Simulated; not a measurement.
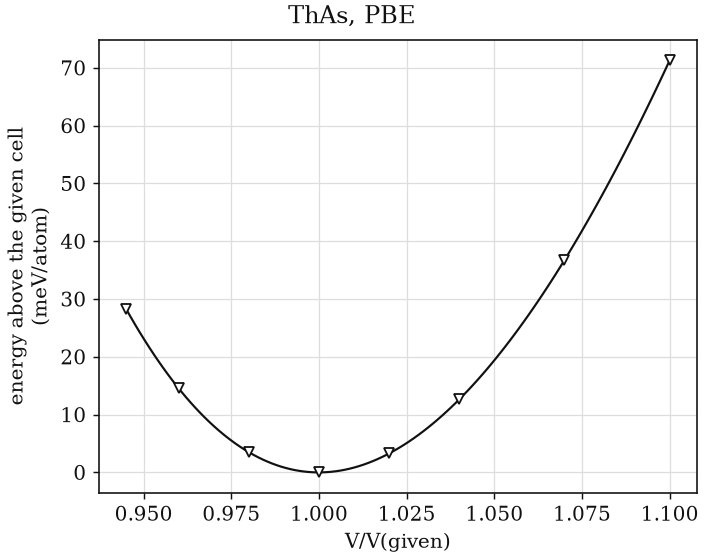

Plotted: energy above the given cell against V/V(given) for ThAs, space group Fm-3m (No. 225) (cell built by us, not taken from a database).

The given structure:
```
CELL_PARAMETERS angstrom
0.00000 3.00505 3.00505
3.00505 0.00000 3.00505
3.00505 3.00505 0.00000
ATOMIC_POSITIONS crystal
Th 0.50000 0.50000 0.50000
As 0.00000 0.00000 0.00000
```

How it was computed, with an electronic-structure code: plane-wave density functional theory, PAW datasets, Gaussian smearing 0.05 eV: equation of state, the given cell scaled in volume with shape and atoms relaxed at each volume (as far as symmetry leaves them free); third-order Birch-Murnaghan fit. Level: PBE, no spin polarisation.

- PAW set: soft_2
- wave cutoff: 420 eV
- k mesh: 10×10×10
- symmetry use: detected

V(given) is 27.14 Å³/atom.

This calculation gives: equilibrium volume 27.14 Å³/atom and bulk modulus 99.9 GPa.

Now As is replaced by S on all its sites, which gives ThS in the same structure. What happens?

The equilibrium volume falls from 27.14 to 23.33 Å³/atom (−14 %) and the bulk modulus rises from 99.9 to 119.1 GPa (+19 %).

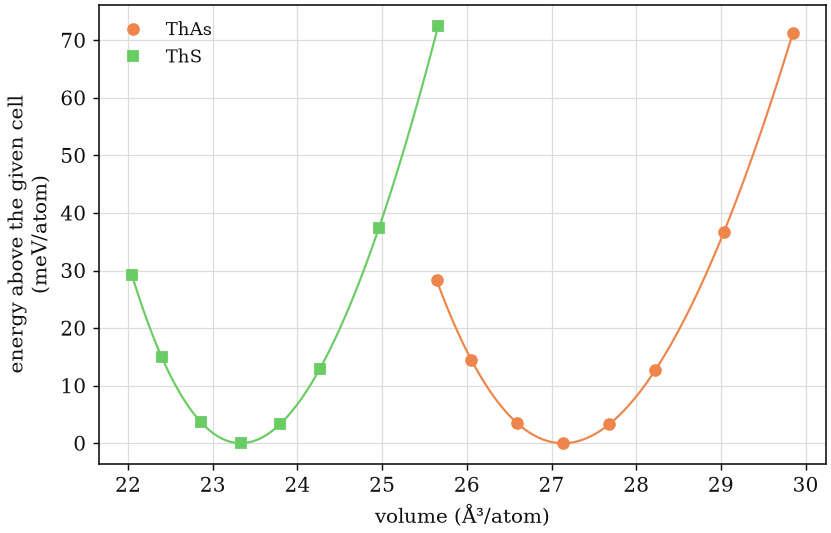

The two results together.

V0 and the bulk modulus come from third-order Birch–Murnaghan fits.

Timing: 16 of the runs behind this (PBE single point; inputs of 2 atoms) took 1.8 to 14 s of wall time each (median 1.9 s), on 2 threads (processor not recorded). The program was a development build.
